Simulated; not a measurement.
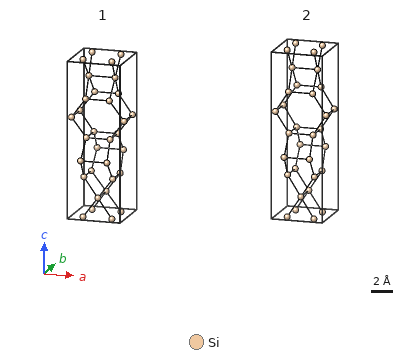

Two geometries of crystalline Si (a generated structure, set up in I4_1/amd), drawn at one scale. One is the start of a relaxation, the other its converged end. A ball-and-stick model of the conventional cell (2 times the calculation's cell), seen slightly off an axis. Lengths and directions refer to the drawn axes.

Computed with an electronic-structure code, DFT PBE, scalar-relativistic, plane waves, PAW. Settings: plane-wave cutoff 420 eV; k-point mesh 10 × 10 × 10; occupations gaussian; smearing width 0.1 eV; no spin polarisation; cell and atoms relaxed; force threshold 0.01 eV/Å; at most 80 steps.

Question: Which one is relaxed?

Answer: Structure 2 is the relaxed one. The largest moves relative to the cell, 0.082 Å, are those of Si atoms. Cell: a = b 5.308 → 5.126 Å (−3.4 %), c 15.648 → 16.580 Å (+6.0 %). Volume −1.2 %. Some distances before and after: Si–Si 2.654 → 2.563 Å, Si–Si 2.398 → 2.431 Å, Si–Si 2.441 → 2.473 Å. Bond angles that change, for instance: Si–Si–Si 73.2° → 66.0°, Si–Si–Si 106.8° → 114.0°, Si–Si–Si 125.4° → 132.3°. The space group stays I4_1/amd (No. 141). Over 3 accepted moves (5 points after the start) the energy falls by 8.0 meV per atom. Largest force component: 0.0024 eV/Å at the start, 0.002 eV/Å at the end. Pressure: 0.34 GPa at the start and 0.01 GPa at the end. The line search rejected the trial step at point 3 of the run, counted from 0. At 1 point the geometry stayed and the basis and grid were re-selected for the new cell (energy shift of 0.1 meV per atom at most each time). Cost: 6.4 min on 1 thread of Arm Neoverse V2, on a shared host, peak memory 0.95 GiB.
